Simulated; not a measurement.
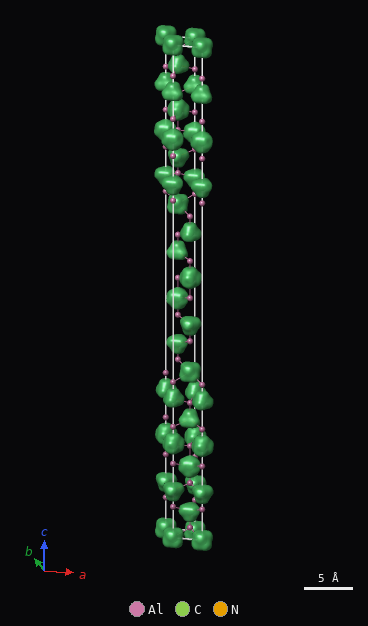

Al$_{8}$C$_{3}$N$_{4}$. Isosurface of the electron localisation function at 0.7 (green), seen at an oblique angle. Core shells and regions of very low density are left out. Sticks mark near contacts.

Space group R-3m.

Theory: DFT, r2SCAN, plane-wave PAW, default files, scalar-relativistic, frozen cores.

Describe the localisation domains.

Answer. The ELF exceeds this value in nine regions on C in which the atom's valence shell and bonds are merged and twelve regions on N in which the atom's valence shell and bonds are merged, counted in one cell of 45 atoms. Regions shared between cells count once. Along the contacts the grid gives the following. Al–N (1.83 Å): the ELF peaks at about 0.85 between the atoms. Al–C (1.89 Å): the ELF peaks at about 0.90 in the valence shell of C, 0.8 Å from its nucleus, and is about 0.90 at the midpoint.

Metal or insulator at this level of theory?

Answer. It has no gap at the Fermi level in this calculation.

Run time: the run behind this (15 atoms in its input) took 2.7 min (wall time) on one thread of Intel Xeon Platinum 8488C (Sapphire Rapids), with a peak memory of 1.6 GiB. The host was shared with other jobs. The program was a development build.
